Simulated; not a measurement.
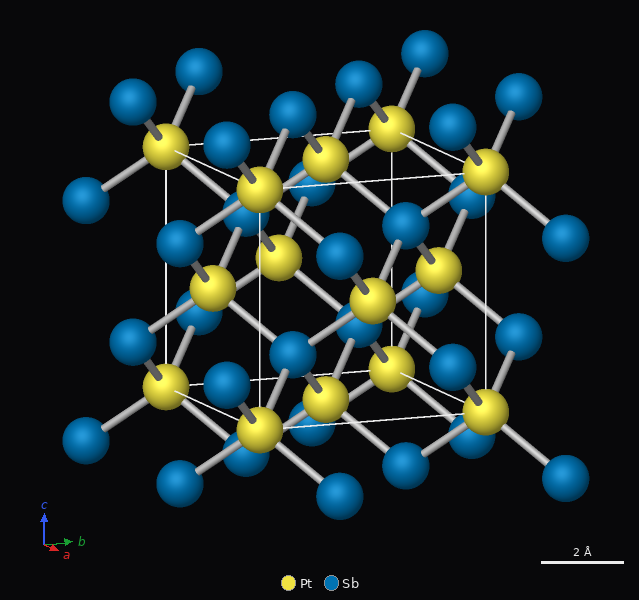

An orthographic ball-and-stick view of the structure, slightly off an axis. Thin lines show the conventional unit cell, with boundary atoms drawn in all their periodic places. Periodic images bonded to atoms of the box are shown as well. Cell: a = 6.01 Å, b = 6.01 Å, c = 6.01 Å, α = 90.00°, β = 90.00°, γ = 90.00°.

The model was built from a structure type filled with these elements by a generator (whether the compound takes this form wasn't checked). Earlier steps of the study, as a rule a relaxation of our own, may have changed the cell and positions, so they can lie some per cent off the listed ones. A calculation with the program used it as input.

Question: Give a description of the structure.

Answer: It has the composition SbPt. The space group is F-43m (No. 216); the lattice is face-centred cubic. Type of structure: zinc blende (sphalerite type). With Z = 4, the cell contains 4 Sb, 4 Pt. The coordination shell of Pt holds four Sb in a tetrahedral arrangement at about 2.6 Å. Each Sb has four Pt in a tetrahedral arrangement at about 2.6 Å. The bonds build a three-dimensional framework.

Computational set-up: DFT PBE, scalar-relativistic, plane waves, PAW, cutoff 420 eV, k-points about 0.15 Å⁻¹ apart, Gaussian smearing of 0.05 eV, no spin polarisation.

Question: Classify it as metallic or gapped, with the value.

Answer: No gap: in this calculation bands cross the Fermi level.

Question: Predict the Bader charges.

Answer: Sb +0.77 e; Pt -0.77 e.

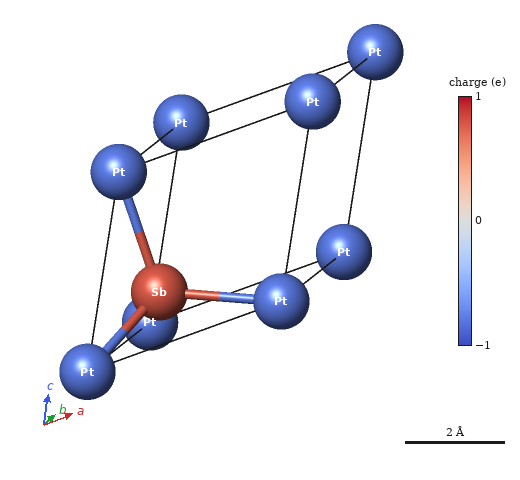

The atoms coloured by those charges. The run's cell of 2 atoms is drawn, so axes and origin can differ from the first picture.

Question: Is the structure in equilibrium?

Answer: Yes. All forces vanish to within 0.01 eV/Å. The pressure is 0.1 GPa, close to zero.

The PBE single point behind this (2 atoms in its input) took 31 s (wall time) on 2 threads of Arm Neoverse V1, with a peak memory of 0.44 GiB. Launch command: `dft run input.yaml --threads 2 --pin off --max-ram 2662MiB --backend cpu --events-out ev --progress --plain --runs-dir out`. The host was shared with other jobs. The program was a development build.
